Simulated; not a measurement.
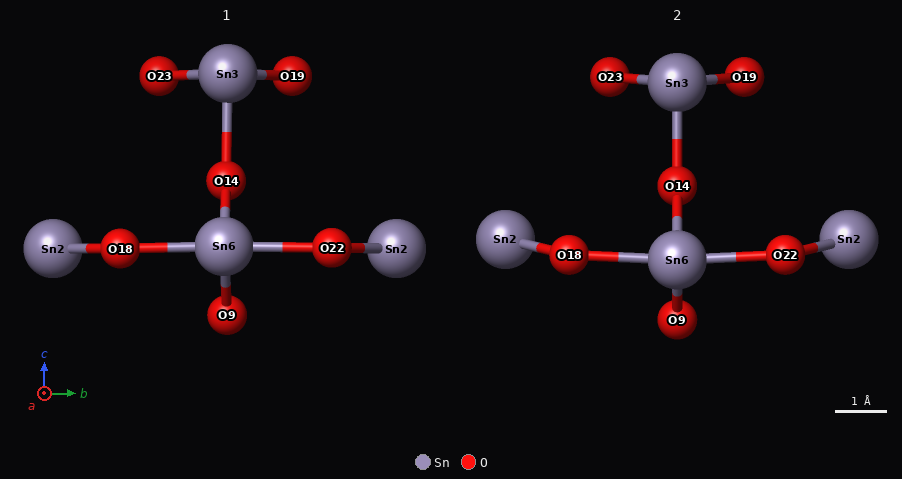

Two geometries of a slab of composition Sn$_{8}$O$_{16}$, drawn at one scale. One is the start of a relaxation, the other its converged end. Style: ball-and-stick. Shown: the atoms within 4.2 Å of the atom that moves most (axes of the 2 × 1 repeat of the cell, outlined in the plane, without the vacuum), along the a axis.

Method: DFT, PBEsol, PAW, plane waves. Set-up: plane-wave cutoff 420 eV; k-point mesh 6 × 3 × 1; no spin polarisation; atoms relaxed in a fixed cell; force threshold 0.03 eV/Å; at most 80 steps.

Which one is relaxed?

Answer. Structure 2 is the relaxed one. After 4 accepted moves (5 points after the start) the energy has fallen by 1.360 eV per cell of the calculation. Largest force component: 2.5 eV/Å at the start, 0.0076 eV/Å at the end. 1 step only repeated the SCF at the same geometry. The largest move relative to the structure's centre is that of Sn6, 0.27 Å at 11° to the normal (−c side). Largest moves by element: Sn 0.27 Å, O 0.15 Å. The cell stays as it was. Near-neighbour distances that change, for instance: Sn6–O14 2.036 → 2.164 Å, Sn6–O9 2.104 → 1.989 Å, Sn6–O18 2.039 → 2.124 Å, Sn6–O14 (another image) 2.088 → 2.165 Å. Bond angles that change, for instance: O9–Sn6–O9 100.0° → 107.7°, Sn6–O9–Sn6 100.0° → 107.7°, O14–Sn6–O14 102.3° → 95.8°.

The PBEsol relaxation behind this (24 atoms in its input) took 5.1 s on one NVIDIA GB200 GPU, with 8 threads of Arm Neoverse V2. Command: `dft run in.yaml --threads 8 --pin off --max-ram 118750MiB --runs-dir r --events-out ev --progress --plain --backend cuda --devices 0, --max-vram 170GiB`. The host was shared, so the time is rough. The program was a development build.
